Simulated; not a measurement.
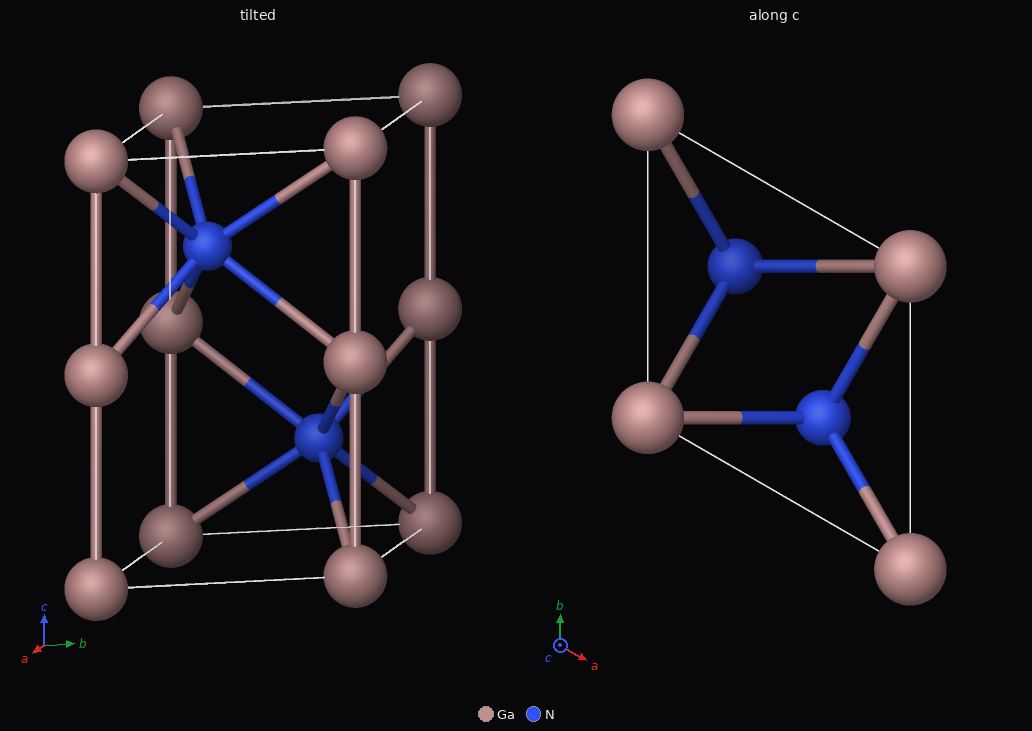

An orthographic ball-and-stick view of the structure, slightly off an axis and along the c axis. The wireframe shows the conventional unit cell.

GaN, nickel arsenide (NiAs) type, space group P6_3/mmc (No. 194), a = 2.967 Å, b = 2.967 Å, c = 4.863 Å, α = 90.00°, β = 90.00°, γ = 120.00°. It goes back to a structure type filled with these elements by a generator (whether the compound takes this form wasn't checked). The cell was then strained or its atoms displaced on purpose. It was run through an electronic-structure code as a DFT input.

This one geometry was computed with an electronic-structure code (DFT, plane waves, PAW) at three levels of theory: r2SCAN, PBE and HSE06. It was relaxed with r2SCAN and then strained.

### Which level gives the highest pressure at this volume, and what does that say about its equilibrium volume?

Highest: PBE (18.2 GPa), which points to the largest equilibrium volume. Lowest, with the smallest volume: HSE06 (8.5 GPa). Levels within 0.5 GPa of each other can't be told apart.

### How does the band gap change with the level of theory?

PBE: a gap of 1.85 eV, indirect; r2SCAN: a gap of 2.44 eV, indirect; HSE06: a gap of 3.22 eV, indirect.

### Collect the results in a table.

| level | cutoff (eV) | k-mesh of the run's cell | gap (eV) | pressure (GPa) |
| --- | --- | --- | --- | --- |
| r2SCAN | 500 | 12×12×6 | 2.44 | 9.9 |
| PBE | 420 | 12×12×6 | 1.85 | 18.2 |
| HSE06 | 420 | 6×6×4 | 3.22 | 8.5 |

Gaps are taken on the k-mesh, the band path or extra points of each run.

Wall times with 4 atoms in the input: PBE single point, 1.4 s; r2SCAN single point, 2.9 s; HSE06 single point, 33 s. They ran on 4 threads (processor not recorded). Each time covers all that its run computed. The program was a development build.
